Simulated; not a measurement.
**BiS2: density, localisation and related maps**

Input file:

```
crystal:
  lattice:
    - [-3.3432750753, 3.3432750753, 3.0507553174]
    - [3.3432750753, -3.3432750753, 3.0507553174]
    - [3.3432750753, 3.3432750753, -3.0507553174]
  atoms:
    - { symbol: Bi, position: [0.75, 0.25, 0.5] }
    - { symbol: Bi, position: [0.0, 0.0, 0.0] }
    - { symbol: S, position: [0.875, 0.625, 0.25] }
    - { symbol: S, position: [0.375, 0.625, 0.75] }
    - { symbol: S, position: [0.375, 0.625, 0.25] }
    - { symbol: S, position: [0.375, 0.125, 0.75] }
basis:
  ecutwfc: 420
kpoints:
  mp_grid: { grid: [8, 8, 8] }
hamiltonian:
  xc: pbe
scf:
  occupations: { method: gaussian, width: 0.1 }
output:
  forces: true
  stress: true
  eigenvalues: true
  write_density: true
  write_potential: true
  elf: true
  volumetric_format: npy
relax:
  adjacent_minimum: "off"
  f_tol: 0.01
  max_steps: 80
  cell: { stress_tol: 0.05 }
```

Command:

```sh
dft run input.yaml --threads 1 --pin off --max-ram 2560MiB --backend cpu --events-out ev --progress --plain --runs-dir out
```

Below, planes, directions and counts refer to the conventional cell (a = 6.64 Å, b = 6.64 Å, c = 6.10 Å, α = 90.00°, β = 90.00°, γ = 90.00°).

The fields are those of the relaxed geometry.

Space group I4₁/amd; a structure generated by program, which may or may not match a known phase.

Computed with DFT PBE, scalar-relativistic, plane waves, PAW.

Core electrons are frozen (PAW), and the valence fields are smoothed inside the atomic spheres.

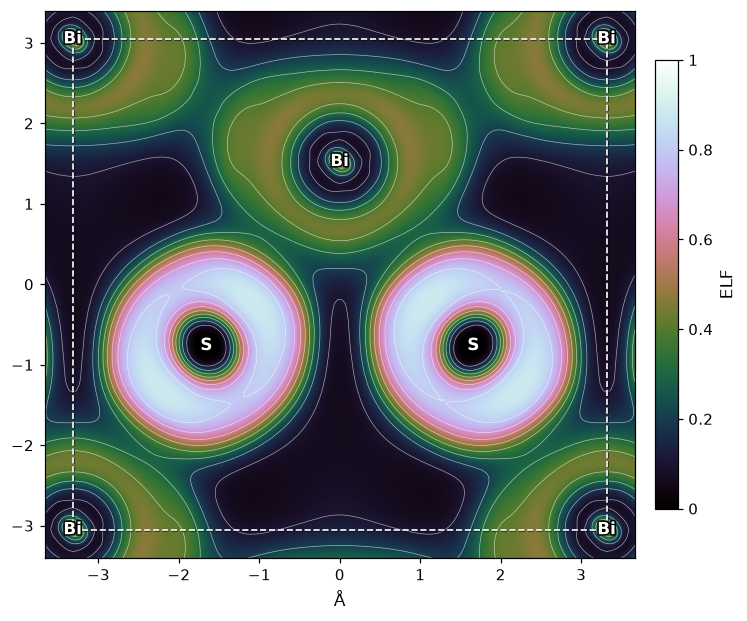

Figure 1. ELF on the (100) plane of the conventional cell.

> What do the fields say about this system?

- The section cuts through Bi and S sites.
- Bi–S (2.83 Å): the ELF peaks at about 0.90 in the valence shell of S, 0.8 Å from its nucleus, and drops to about 0.30 between the two atoms.
- The features right at Bi lie inside the PAW spheres, where the map follows smoothed inner orbitals and isn't to be read closely.

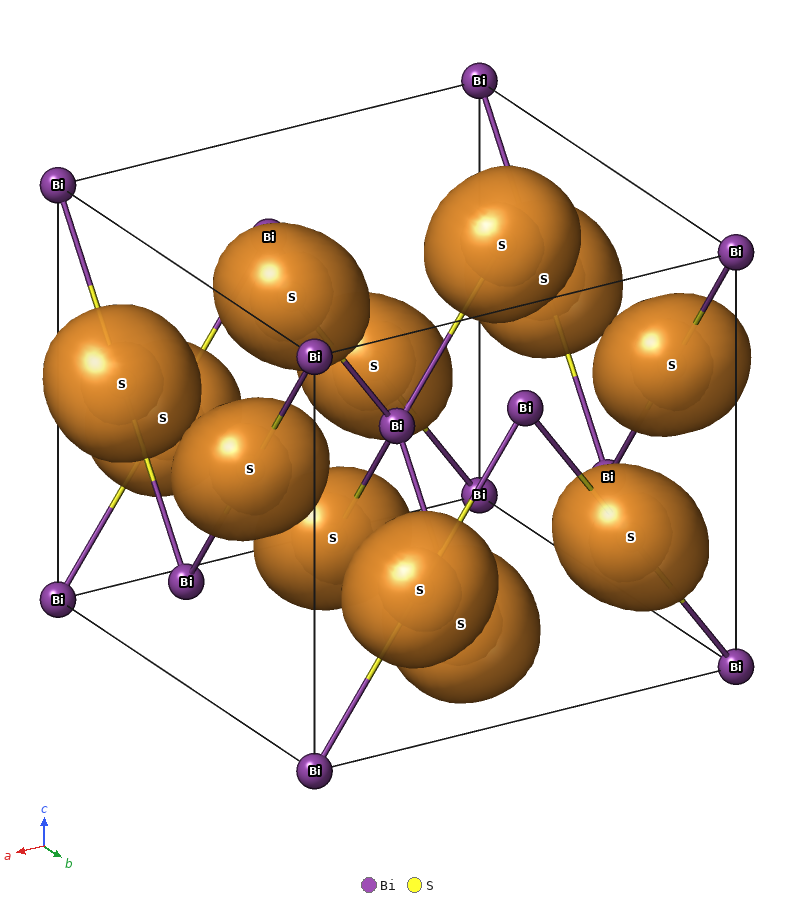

Figure 2. Isosurface of the ELF at 0.75 (orange), seen at an oblique angle. Only the valence region is drawn (cores and ρ < 0.01 e/Å³ removed). Sticks mark near contacts.

> Where are the electrons localised?

The ELF exceeds this value in eight regions wrapped around S (the valence shell of each), counted in one cell of 12 atoms. Regions shared between cells count once.

> Does the calculation give a band gap?

It has no gap at the Fermi level in this calculation.

Cost: the PBE cell relaxation behind this (6 atoms in its input) took 94 s of wall time on one thread of Intel Xeon at 2.7 GHz, with a peak memory of 0.55 GiB. The host was shared, and the program was a development build.
